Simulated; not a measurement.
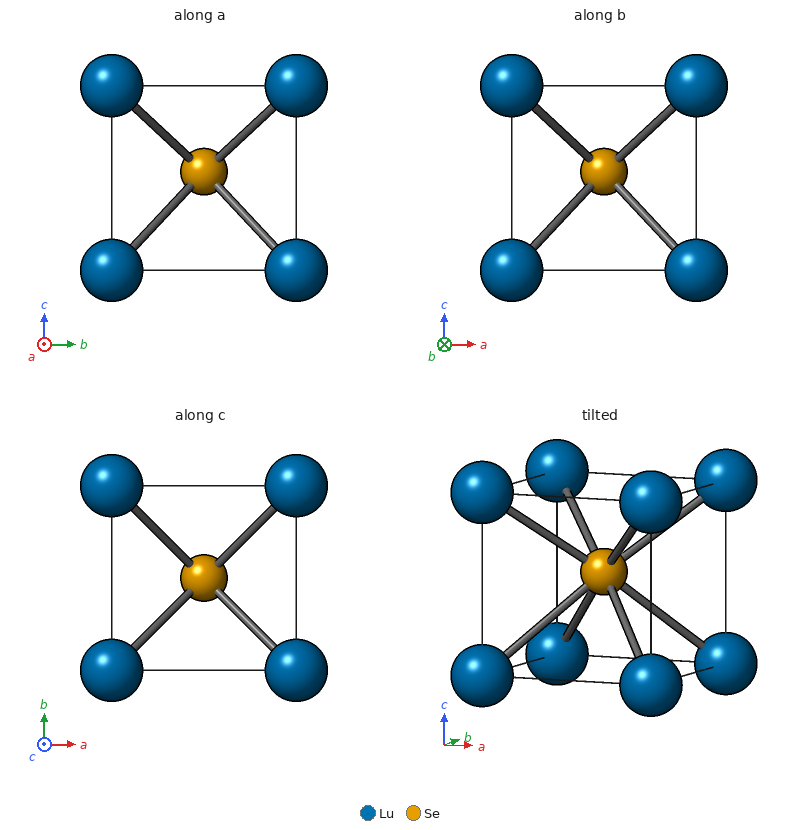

Crystal structure, ball-and-stick style, seen along the a axis, along the b axis, along the c axis and slightly off an axis. The box is the conventional unit cell; atoms on or close to its faces, edges and corners are drawn wherever they repeat.

Lattice parameters: a = 3.489 Å, b = 3.489 Å, c = 3.489 Å, α = 90.00°, β = 90.00°, γ = 90.00°. Put a along x and b in the xy plane.

**Express the structure as a POSCAR file, with free fractional coordinates to two decimals.**

```
Lu Se
1.0
     3.489    0.000    0.000
     0.000    3.489    0.000
     0.000    0.000    3.489
Lu Se
1 1
Direct
  0.00 0.00 0.00
  0.50 0.50 0.53
```

The model was built from a structure type filled with these elements by a generator (whether the compound takes this form wasn't checked). The cell was then strained or its atoms displaced on purpose. An electronic-structure calculation with the program was run on it.

Time and hardware: the PBE single point behind this (2 atoms in its input) needed 9.7 s on 2 threads of Arm Neoverse V1, with a peak memory of 0.43 GiB. The host was shared with other jobs. The program was a development build.
